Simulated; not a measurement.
Consider FePt.

The calculation's input:

```
crystal:
  lattice:
    - [1.8829287838, 1.8829287838, 3.8139328512]
    - [1.8829287838, 3.8139328512, 1.8829287838]
    - [3.8139328512, 1.8829287838, 1.8829287838]
  atoms:
    - { symbol: Fe, position: [0.0, 0.0, 0.0], spin: 3.0 }
    - { symbol: Pt, position: [0.5, 0.5, 0.5] }
basis:
  ecutwfc: 420
kpoints:
  mp_grid: { grid: [18, 18, 18] }
hamiltonian:
  xc: pbe
scf:
  occupations: { method: gaussian, width: 0.1 }
  lower_state_search: "off"
output:
  forces: true
  stress: true
  eigenvalues: true
  populations: true
  write_density: true
  write_potential: true
  elf: true
  volumetric_format: npy
magnetization:
  spin_polarized: true
relax:
  adjacent_minimum: "off"
  f_tol: 0.01
  max_steps: 60
  cell: { stress_tol: 0.05 }
```

Command:

```sh
dft run input.yaml --threads 1 --pin off --max-ram 2560MiB --backend cpu --events-out ev --progress --plain --runs-dir out
```

Below, planes, directions and counts refer to the conventional cell (a = 2.73 Å, b = 2.73 Å, c = 13.13 Å, α = 90.00°, β = 90.00°, γ = 120.00°).

The fields are those of the relaxed geometry.

Space group R-3m; started from the CuPt (L1_1) prototype, which need not be the ambient phase; spin-polarised.

Method: DFT PBE, scalar-relativistic, plane waves, PAW.

What can the converged valence pseudo-density, electron localisation function and spin density tell about the bonding?

Fe–Fe (2.73 Å): ρ is about 0.23 e/Å³ halfway; the ELF is about 0.25 at the midpoint; no shared electron pair shows on this line.
Pt–Pt (2.73 Å): the density is about 0.41 e/Å³ at the midpoint; the ELF is about 0.30 at the midpoint: no localised pair shows between them.
The largest spin moments sit on Fe: +2.9 μB (×3) in one cell of 6 atoms, with smaller moments on Pt (up to +0.32 μB): parallel main moments, as they must be, since the calculation's own cell holds one magnetic site. The cell of the calculation (2 atoms) carries 3.2 μB of net spin moment.

Metal or insulator at this level of theory?

It is metallic or semimetallic at this level of theory: no gap opens.

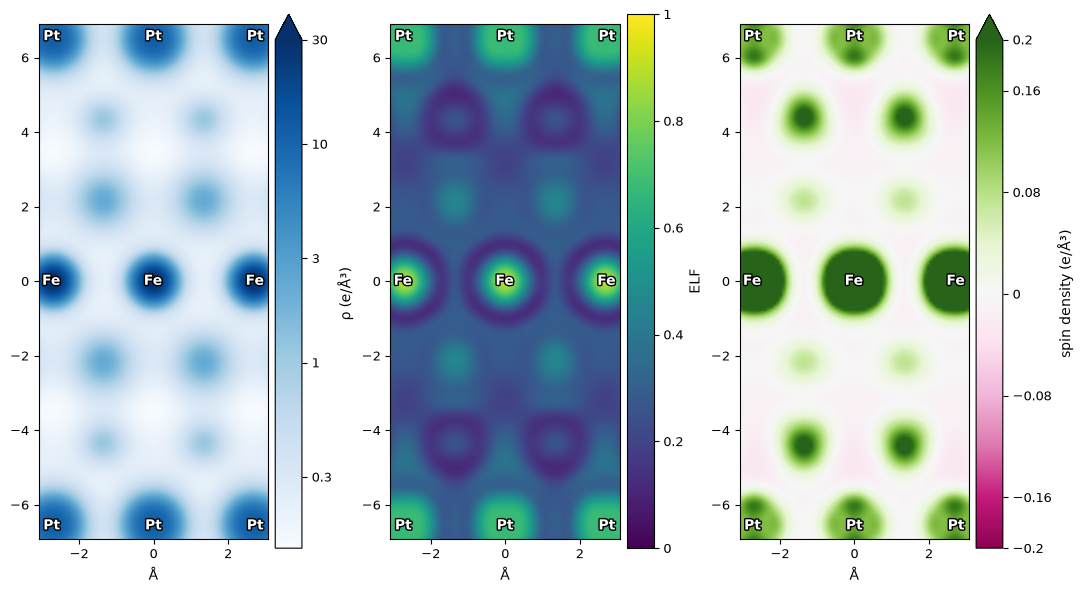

Computed valence pseudo-density, electron localisation function and spin density on the (010) plane of the conventional cell, in this order. Atoms just off the plane (Fe, 0.8 Å away and Pt, 0.8 Å away) can leave unmarked features too.

Run time: the PBE cell relaxation behind this (2 atoms in its input) needed 94 s on one thread of AMD EPYC 7R43 (Zen 3), with a peak memory of 0.87 GiB. The host was shared, so the time is rough. The program was a development build.
